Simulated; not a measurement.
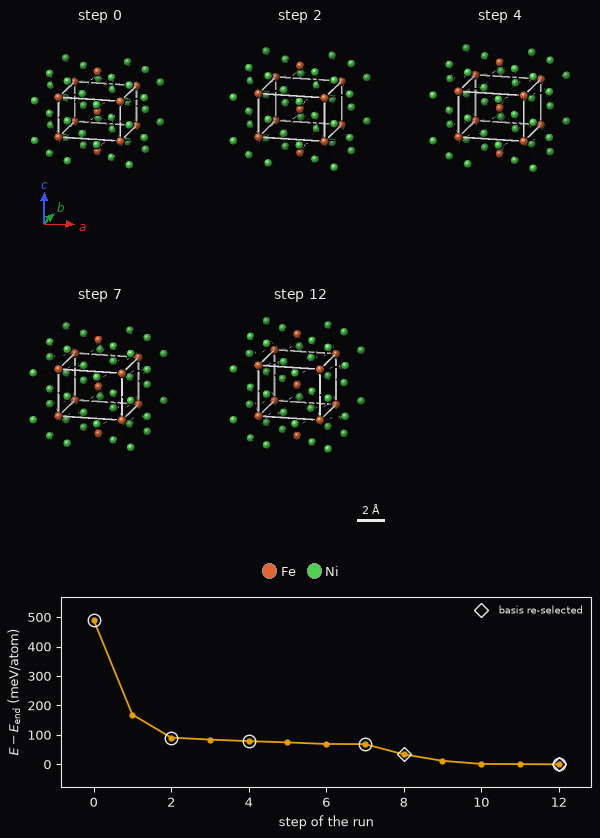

Frames of a relaxation of a crystal of FeNi2 (built on the rutile_136 type) (coarse preliminary run), marked on the history of the run. Style: ball-and-stick. Shown: the cell of the calculation, slightly off an axis.

Case: rutile type (P4_2/mnm, No. 136).

Method: DFT PBE, scalar-relativistic, plane waves, PAW.

Input
```yaml
crystal:
  lattice:
    - [4.8285537237, 0.0, 0.0]
    - [0.0, 4.8285537237, 0.0]
    - [0.0, 0.0, 3.1100762883]
  atoms:
    - { symbol: Fe, position: [0.0, 0.0, 0.0], spin: 1.87 }
    - { symbol: Fe, position: [0.5, 0.5, 0.5], spin: 1.87 }
    - { symbol: Ni, position: [0.306, 0.306, 0.0], spin: 0.64 }
    - { symbol: Ni, position: [0.194, 0.806, 0.5], spin: 0.64 }
    - { symbol: Ni, position: [0.694, 0.694, 0.0], spin: 0.64 }
    - { symbol: Ni, position: [0.806, 0.194, 0.5], spin: 0.64 }
basis:
  ecutwfc: 420
kpoints:
  mp_grid: { grid: [4, 4, 6] }
hamiltonian:
  xc: pbe
scf:
  occupations: { method: gaussian, width: 0.1 }
  lower_state_search: "off"
output:
  forces: true
  stress: true
  eigenvalues: true
  populations: true
magnetization:
  spin_polarized: true
relax:
  adjacent_minimum: "off"
  f_tol: 0.04
  max_steps: 70
  cell: { stress_tol: 0.4 }
```

Launched with:
```bash
dft run input.yaml --threads 1 --pin off --max-ram 2560MiB --backend cpu --events-out ev --progress --plain --runs-dir out
```

Q: What happens along the run?

A: Over 10 accepted moves (12 points after the start) the energy falls by 491 meV per atom. Largest force component: 1.2 eV/Å at the start, 0.014 eV/Å at the end. Pressure: 44.41 GPa at the start and 0.15 GPa at the end. At 2 points the geometry stayed and the basis and grid were re-selected for the new cell (energy shift of 34.7 meV per atom at most each time). The largest moves relative to the cell, 0.12 Å, are those of Ni3, Ni4, Ni5 and Ni6. Ni4 goes along [−1 1 0]. Fe stays in place. Cell: a = b 4.829 → 4.800 Å (−0.6 %), c 3.110 → 3.962 Å (+27.4 %). Volume +25.9 %. Among the contacts that change: Fe1–Ni4 2.043 → 2.315 Å, Ni3–Ni5 2.649 → 2.396 Å, Fe1–Ni3 2.090 → 2.196 Å. Bond angles that change, for instance: Ni4–Fe1–Ni6 80.9° → 62.3°, Ni4–Fe1–Ni4 99.1° → 117.7°, Fe2–Ni3–Fe2 99.1° → 117.7°. The space group stays P4_2/mnm (No. 136). Energy changes below include the shifts from bases selected anew. From step 0 to 2: Ni atoms move most (0.02 Å), volume +24.3 %, energy −400 meV per atom. From step 2 to 4: Ni atoms move most (0.04 Å), volume +3.1 %, energy −12.0 meV per atom. From step 4 to 7: Ni atoms move most (0.05 Å), volume −3.3 %, energy −10.1 meV per atom. From step 7 to 12: Ni atoms move most (0.05 Å), volume +1.6 %, energy −68.7 meV per atom.

Time and hardware: the PBE cell relaxation behind this (6 atoms in its input) took 5 min of wall time on one thread of Arm Neoverse V2, with a peak memory of 0.54 GiB. The host was shared, and the program was a development build.
